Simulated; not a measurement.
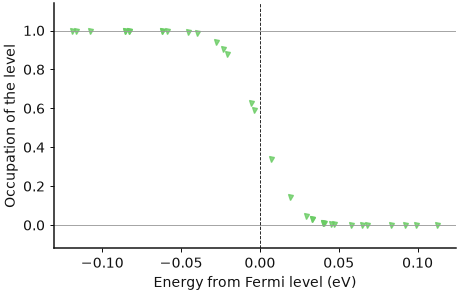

Occupations of the one-electron levels of the k mesh against their energy, from a run on ZrGe₂, space group Cmcm (No. 63), 6 atoms in the cell, with the program.

Q: Name the smearing function and its width.

A: Gaussian smearing with a width of 0.025 eV. The occupations stay between 0 and 1 and die off fast, as an error function; the slope at the Fermi level is 1/(√π × width).

Timing: the run behind this (6 atoms in its input) needed 7.8 s on 8 threads of Arm Neoverse V2, with a peak memory of 0.93 GiB. The host was shared with other jobs. The program was a development build.
